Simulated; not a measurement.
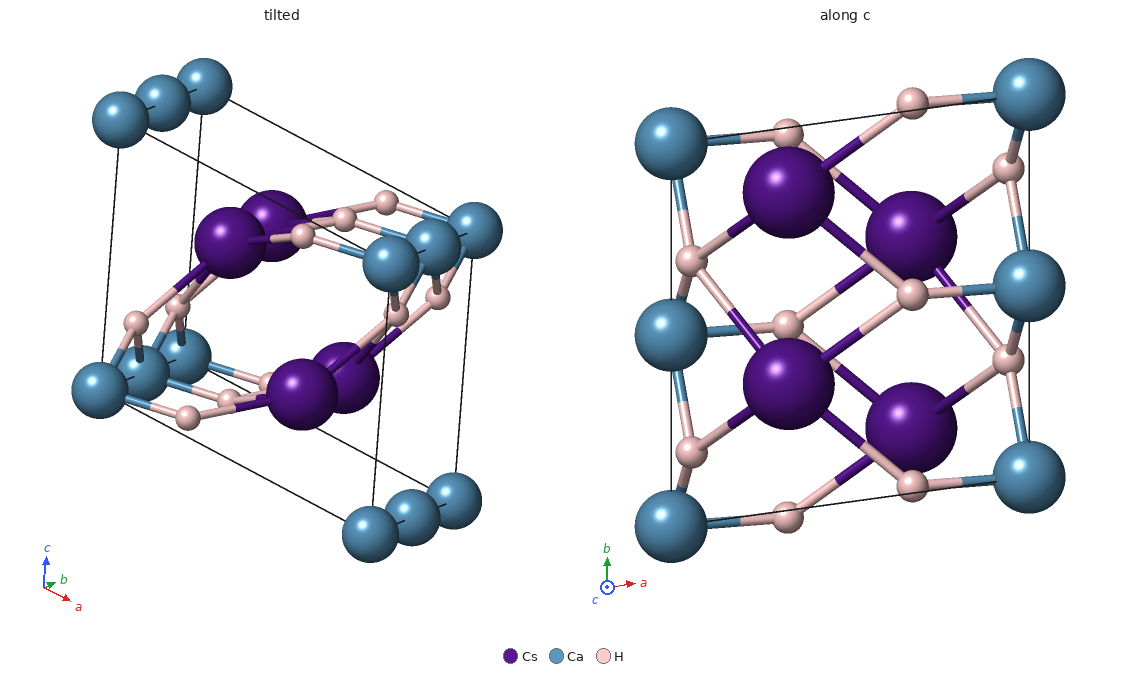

The structure above is drawn in ball-and-stick style and viewed slightly off an axis and along the c axis. The edges of the unit cell are marked.

Cs2CaH4, a = 7.39 Å, b = 7.41 Å, c = 6.52 Å, α = 73.54°, β = 114.81°, γ = 90.00°.

Run with an electronic-structure code, DFT, PBEsol, plane waves, PAW and these settings: cutoff 420 eV, a 4×2×4 mesh of k-points, Fermi-Dirac smearing of 0.05 eV, no spin polarisation.

Question: What is the electronic character?

Answer: A semiconductor at this level, with a gap of 2.75 eV, indirect; the smallest direct gap is 2.87 eV.

It derives from a structure type filled with these elements by a generator (whether the compound takes this form wasn't checked). The final geometry of a relaxation with the program, DFT, PBEsol, plane waves, PAW is shown.

Run time: the PBEsol relaxation behind this (14 atoms in its input) needed 38 s on one NVIDIA H100 GPU, with 2 threads of AMD EPYC 7R13 (Zen 3). The host was shared, so the time is rough. The program was a development build.
